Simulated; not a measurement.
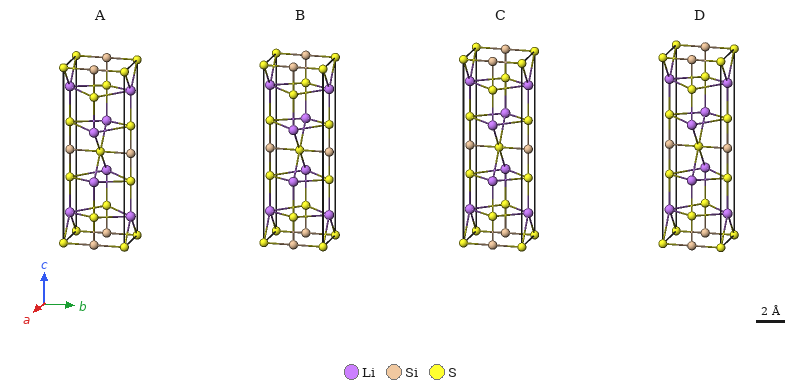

4 geometries from one relaxation of a crystal of Li₂SiS₃ (built on the Ca2CuO3-71 type type), in shuffled order. The picture is a ball-and-stick view of the conventional cell (2 times the calculation's cell), seen slightly off an axis. Lengths and directions refer to the drawn axes.

Method: DFT, PBEsol, plane waves, PAW. (plane-wave cutoff 420 eV; k-point mesh 8 × 8 × 8; occupations fermi dirac; smearing width 0.03 eV; no spin polarisation; cell and atoms relaxed; force threshold 0.01 eV/Å; at most 120 steps)

**Order the frames from highest to lowest energy.**

D, C, B, A. They are steps 0, 1, 2, 7, at +60.9 meV per atom, +18.0 meV per atom, +5.6 meV per atom relative to the last. The largest moves relative to the cell, 0.11 Å, are those of Li atoms. Largest moves by element: Li 0.11 Å, S 0.04 Å. Si stays in place. The volume changes by −6.3 %, with a 3.778 → 3.580 Å (−5.2 %), b 4.396 → 4.613 Å (+4.9 %), c 14.084 → 13.271 Å (−5.8 %). Some distances before and after: Li–S 2.825 → 2.590 Å, S–Si 2.253 → 2.088 Å, S–Si 2.198 → 2.307 Å, Li–S 2.902 → 2.928 Å. Among the angles between lasting bonds that change: Li–S–Li 96.1° → 92.6°, S–Li–S 83.9° → 87.4°, Li–S–Li 83.9° → 87.4°. The space group stays Immm (No. 71). The energy falls by 60.9 meV per atom in 6 accepted moves (7 points after the start). The largest force component goes from 1.3 to 0.0021 eV/Å. Pressure: −3.54 GPa at the start and 0.00 GPa at the end. At 1 point the geometry stayed and the basis and grid were re-selected for the new cell (energy shift of less than 0.05 meV per atom at most each time).

The PBEsol relaxation behind this (6 atoms in its input) took 66 s of wall time on 2 threads of Intel Xeon Platinum 8259CL (Skylake/Cascade Lake), with a peak memory of 0.61 GiB. Launch command: `dft run input.yaml --threads 2 --pin off --max-ram 2211MiB --backend cpu --events-out ev --progress --plain --runs-dir out`. The host was shared, so the time is rough. The program was a development build.
